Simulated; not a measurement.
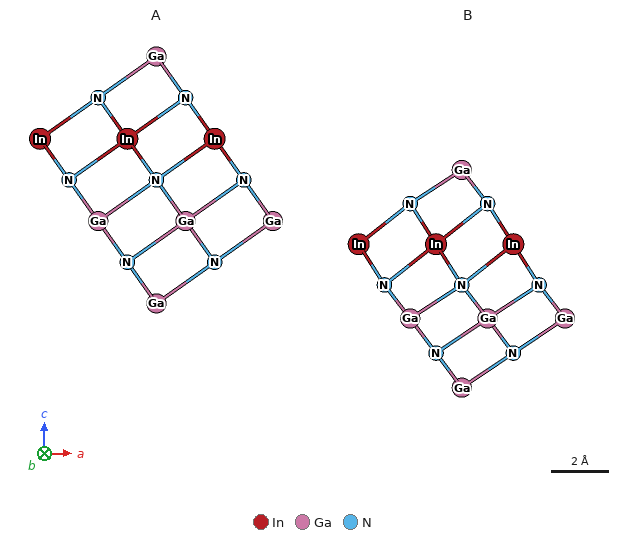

Two geometries of a crystal of In$_{2}$Ga$_{3}$N$_{5}$ (a generated structure, set up in R-3m) (coarse preliminary run), drawn at one scale. One is the start of a relaxation, the other its converged end. The picture is a ball-and-stick view of the atoms within 5.0 Å of the atom that moves most (axes of the conventional cell (3 times the calculation's cell)), seen along the b axis. Lengths and directions refer to the drawn axes.

Method: DFT PBE, scalar-relativistic, plane waves, PAW. Set-up: plane-wave cutoff 420 eV; k-point mesh 6 × 6 × 6; occupations gaussian; smearing width 0.1 eV; no spin polarisation; cell and atoms relaxed; force threshold 0.04 eV/Å; at most 70 steps.

Q: Which one is relaxed?

A: Structure B is the relaxed one. After 6 accepted moves (8 points after the start) the energy has fallen by 579 meV per atom. The largest force component goes from 0.45 to 0.006 eV/Å. Pressure: −25.81 GPa at the start and 0.02 GPa at the end. The SCF was repeated twice at an unchanged geometry on a basis and grid sized afresh for the cell, which shifted the energy by 3.6 meV per atom at most. The largest moves relative to the cell, 0.18 Å, are those of N atoms. Largest moves by element: N 0.18 Å, Ga 0.07 Å, In 0.04 Å. Cell: a = b 3.549 → 3.144 Å (−11.4 %), c 43.470 → 38.673 Å (−11.0 %). Volume −30.2 %. Some distances before and after: Ga–N 2.510 → 2.165 Å, Ga–N 2.510 → 2.185 Å, In–N 2.510 → 2.313 Å. Among the angles between lasting bonds that change: N–In–N 90.0° → 94.4°, In–N–In 90.0° → 85.7°, N–In–N 90.0° → 85.7°. The space group stays R-3m (No. 166).

The PBE cell relaxation behind this (10 atoms in its input) needed 35 s of wall time on 4 threads of Arm Neoverse V2, with a peak memory of 0.67 GiB. Command: `dft run input.yaml --threads 4 --pin off --max-ram 8192MiB --backend cpu --events-out ev --progress --plain --runs-dir out`. The host was shared, and the program was a development build.
